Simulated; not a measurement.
System: Ni.

How it was computed, with an electronic-structure code: a formula put on the sites of a structure type, uncorrected energy per atom over the elements' standard states (H N O F Cl as gases), plane-wave PAW DFT, cell and atoms relaxed at 0 K and 0 GPa, spin start parallel or as listed, metals to 4 meV/atom. Level: PBE, collinear spin.

```
    setting   value
wave cutoff  420 eV
```

The names give the starting types; a cell can relax into another structure.

Describe the result: the energy above the element's standard state of each starting structure type. The cases: Bi type; black phosphorus type; F type.

The lowest is F type, at 0.013 eV/atom; the next, Bi type, is 0.066 eV/atom higher.

```json
{"starting structure type": "Bi type", "energy above the element's standard state (eV/atom)": "0.079", "volume per atom (Å³)": "11.01", "final space group number": "139"}
{"starting structure type": "black phosphorus type", "energy above the element's standard state (eV/atom)": "0.231", "volume per atom (Å³)": "11.45", "final space group number": "69"}
{"starting structure type": "F type", "energy above the element's standard state (eV/atom)": "0.013", "volume per atom (Å³)": "10.91", "final space group number": "166"}
```

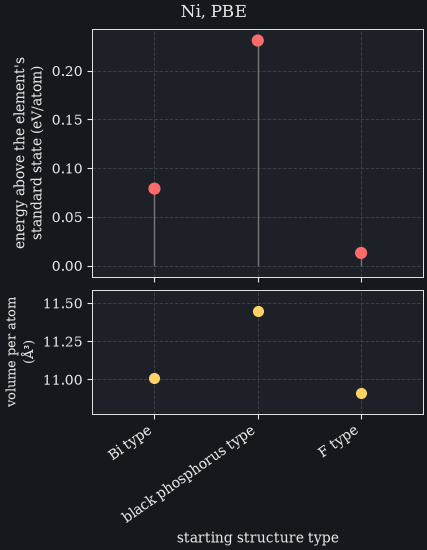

Run times: 3 timed runs behind this (PBE cell relaxation) took 4 to 13 min of wall time each, on 1 to 4 threads (processor not recorded). The program was a development build.
